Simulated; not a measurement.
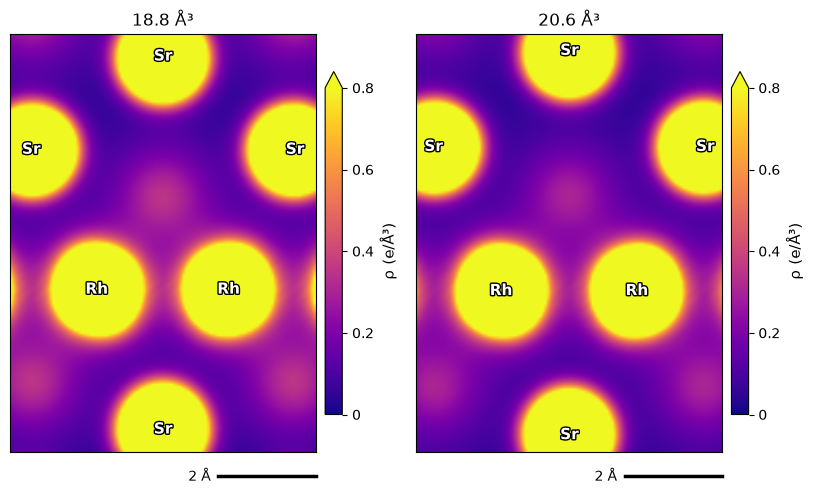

SrRh2. The valence electron density of cells scaled evenly to different volumes (given per atom above each panel), on the (011̄) plane of each (indices in the axes of the cell below), at one length scale and on one colour scale.

A structure from a database of computed crystals, not necessarily the ambient phase; a generated structure, not necessarily the stable one; computed without spin polarisation.

All numbers below come from DFT PBE, scalar-relativistic, plane waves, PAW.

The largest cell:

```xyz
6
Lattice="0.0000 3.9518 3.9518 3.9518 0.0000 3.9518 3.9518 3.9518 0.0000" Properties=species:S:1:pos:R:3 pbc="T T T"
Sr    5.9277    5.9277    5.9277
Sr    3.9518    3.9518    3.9518
Rh    2.9639    0.9880    2.9639
Rh    2.9639    2.9639    0.9880
Rh    0.9880    2.9639    2.9639
Rh    0.9880    0.9880    0.9880
```

| volume (Å³/atom) | Rh–Rh contact in the plane (Å) | ρ at its midpoint (e/Å³) | pressure (GPa) | 
| --- | --- | --- | --- |
| 18.82 | 2.713 | 0.349 | 3.5 | 
| 19.41 | 2.741 | ? | ? | 
| 20.57 | 2.794 | 0.300 | −5.4 | 

### What values belong in the row with question marks?

Over the known rows ln ρ falls by 1.87 per Å of Rh–Rh distance (the line through the two), which gives 0.331 e/Å³ at 2.741 Å; the calculation gives 0.331 e/Å³. For the pressure, a straight line in volume between the neighbouring rows gives 0.5 GPa; the calculation gives 0.0, lower because pressure rises ever faster on compression.

Wall-clock times with 6 atoms in the input: PBE single point (2 runs), 10 to 11 s each; PBE cell relaxation, 80 s. They ran on one thread of Intel Xeon at 2.7 GHz. Launch command: `dft run input.yaml --threads 1 --pin off --max-ram 2560MiB --backend cpu --events-out ev --progress --plain --runs-dir out`. The times give a sense of scale, and aren't a controlled comparison. The hosts were shared with other jobs. The program was a development build.
